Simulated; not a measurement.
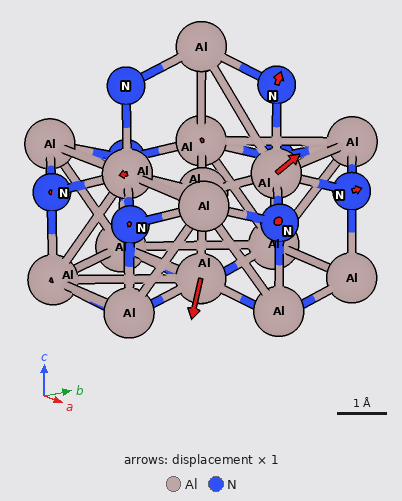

This is a relaxation of a defect cell of composition Al49N47 (cell charge +2). The starting structure is drawn; red arrows show the displacements, at their true length.

The picture is a ball-and-stick view of the atoms within 4.2 Å of the atom that moves most (axes of the cell of the calculation (origin shifted)), seen from a free direction.

All numbers below come from an electronic-structure code, DFT, PBEsol, PAW, plane waves. Set-up: plane-wave cutoff 420 eV; k-point mesh 1 × 1 × 1; mesh shifted by (0.25, 0.25, 0.25); no spin polarisation; atoms relaxed in a fixed cell; force threshold 0.03 eV/Å; at most 80 steps.

### Which element moves most?

Aluminium: up to 0.96 Å, against 0.32 Å for nitrogen.

### Describe the change and its energy.

The atom that moves furthest is an Al atom (0.96 Å along [3 0 −2]). Largest moves by element: Al 0.96 Å, N 0.32 Å. The lattice vectors keep their values. Some distances before and after: Al–N 3.035 → 2.065 Å, Al–N 3.096 → 2.171 Å, Al–Al 3.596 → 2.678 Å, Al–Al 1.914 → 2.766 Å. Bond angles that change, for instance: Al–Al–N 106.5° → 55.4°, Al–Al–N 110.7° → 60.6°, Al–Al–Al 111.3° → 147.9°. Over 15 geometry steps the energy falls by 14.067 eV per cell of the calculation. Largest force component: 15 eV/Å at the start, 0.015 eV/Å at the end.

Limits of the set-up: the cell is charged, on a uniform background, and energies carry no finite-size correction.

Timing: the PBEsol relaxation behind this (96 atoms in its input) took 12 s on one NVIDIA GB200 GPU, with 8 threads of Arm Neoverse V2. Launch command: `dft run in.yaml --threads 8 --pin off --max-ram 118750MiB --runs-dir r --events-out ev --progress --plain --backend cuda --devices 0, --max-vram 170GiB`. The host was shared, and the program was a development build.
